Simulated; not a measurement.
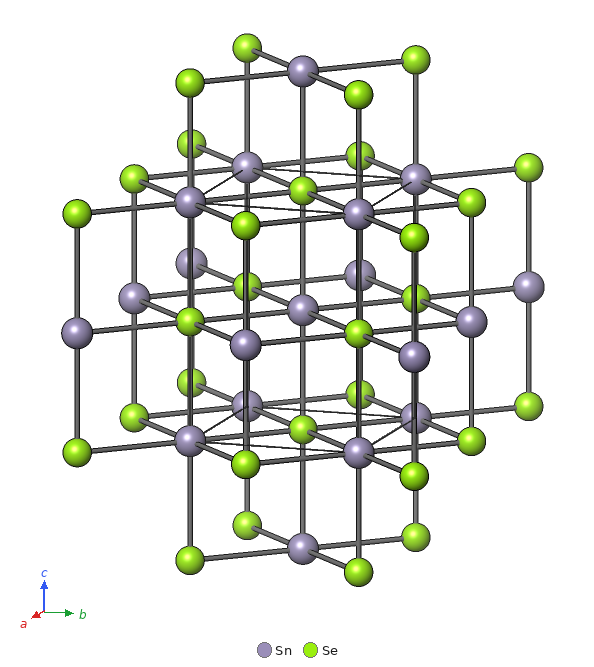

A ball-and-stick rendering, viewed slightly off an axis. The edges of the conventional unit cell are marked. The bonded neighbours beyond the faces are included.

SnSe, space group I4/mmm (No. 139), a = 4.246 Å, b = 4.246 Å, c = 5.820 Å, α = 90.00°, β = 90.00°, γ = 90.00°. Starting structure: a structure type filled with these elements by a generator (whether the compound takes this form wasn't checked). The cell was then strained or its atoms displaced on purpose. It was run through an electronic-structure code as a DFT input.

This one geometry was computed with an electronic-structure code (DFT, plane waves, PAW) at three levels of theory: PBE, r2SCAN and HSE06. It was relaxed with r2SCAN and then strained.

> Which level gives the highest pressure at this volume, and what does that say about its equilibrium volume?

Highest: PBE (3.3 GPa), which points to the largest equilibrium volume. Lowest, with the smallest volume: HSE06 (1.7 GPa). Levels within 0.5 GPa of each other can't be told apart.

> How does the band gap change with the level of theory?

HSE06: a gap of 0.09 eV, direct; r2SCAN: a gap of 0.11 eV, direct; PBE: a gap of 0.25 eV, direct.

> Collect the results in a table.

| level | cutoff (eV) | k-mesh of the run's cell | gap (eV) | pressure (GPa) |
| --- | --- | --- | --- | --- |
| PBE | 420 | 8×8×8 | 0.25 | 3.3 |
| r2SCAN | 500 | 8×8×8 | 0.11 | 2.3 |
| HSE06 | 420 | 6×6×6 | 0.09 | 1.7 |

Gaps are taken on the k-mesh, the band path or extra points of each run.

Wall times with 2 atoms in the input: PBE single point, 1 s; r2SCAN single point, 2.4 s; HSE06 single point, 41 s. They ran on 4 threads (processor not recorded). The times give a sense of scale, and aren't a controlled comparison. The program was a development build.
